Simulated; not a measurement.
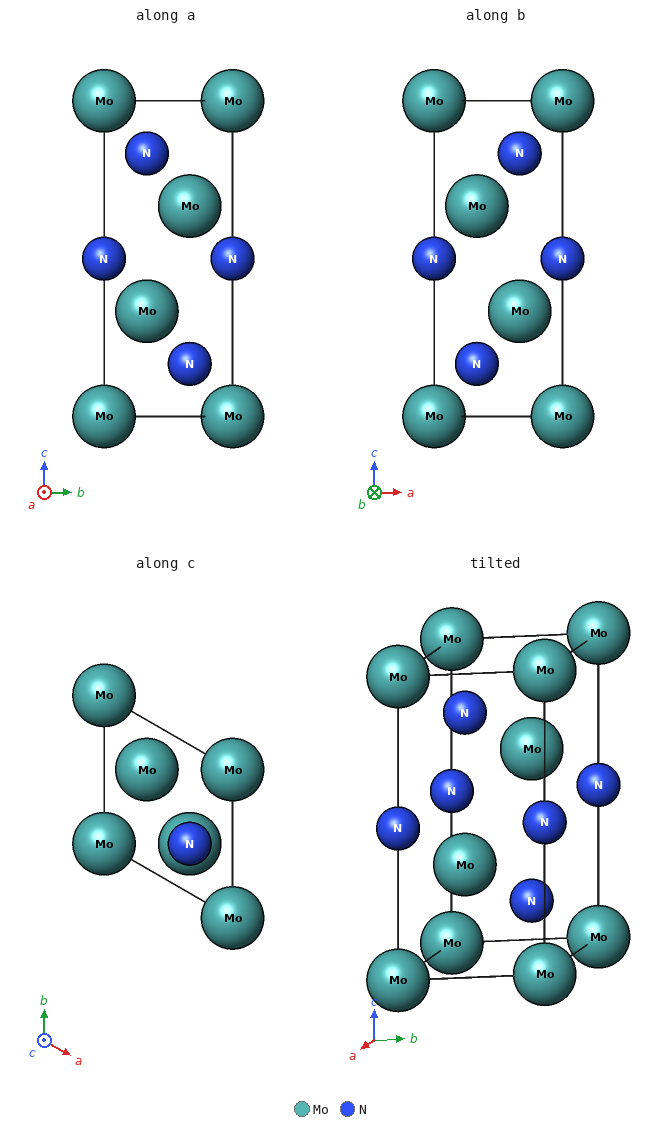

The crystal in a spheres-only representation, seen along the a axis, along the b axis, along the c axis and slightly off an axis. The frame is the conventional unit cell; atoms at its boundary are shown with their periodic copies.

Lattice parameters: a = 3.2101 Å, b = 3.2101 Å, c = 6.8285 Å, α = 90.000°, β = 90.000°, γ = 120.000°.

**Turn the picture into a CIF with its space group and independent sites.**

```cif
data_structure
_symmetry_space_group_name_H-M 'R -3 m :H'
_symmetry_Int_Tables_number 166
_cell_length_a 3.2101
_cell_length_b 3.2101
_cell_length_c 6.8285
_cell_angle_alpha 90.000
_cell_angle_beta 90.000
_cell_angle_gamma 120.000
_cell_volume 60.94
loop_
_atom_site_label
_atom_site_type_symbol
_atom_site_symmetry_multiplicity
_atom_site_Wyckoff_symbol
_atom_site_fract_x
_atom_site_fract_y
_atom_site_fract_z
_atom_site_occupancy
Mo1 Mo 3 a 0.0000 0.0000 0.0000 1
N1 N 3 b 0.3333 0.6667 0.1667 1
```

The initial geometry was a structure type filled with these elements by a generator (whether the compound takes this form wasn't checked). The geometry is the end of a relaxation with the program, DFT PBE, scalar-relativistic, plane waves, PAW.

Cost: the PBE cell relaxation behind this (6 atoms in its input) took 64 s on 2 threads of Intel Xeon 6975P-C (Granite Rapids), with a peak memory of 0.62 GiB. Command: `dft run input.yaml --threads 2 --pin off --max-ram 4096MiB --backend cpu --events-out ev --progress --plain --runs-dir out`. The host was shared, and the program was a development build.
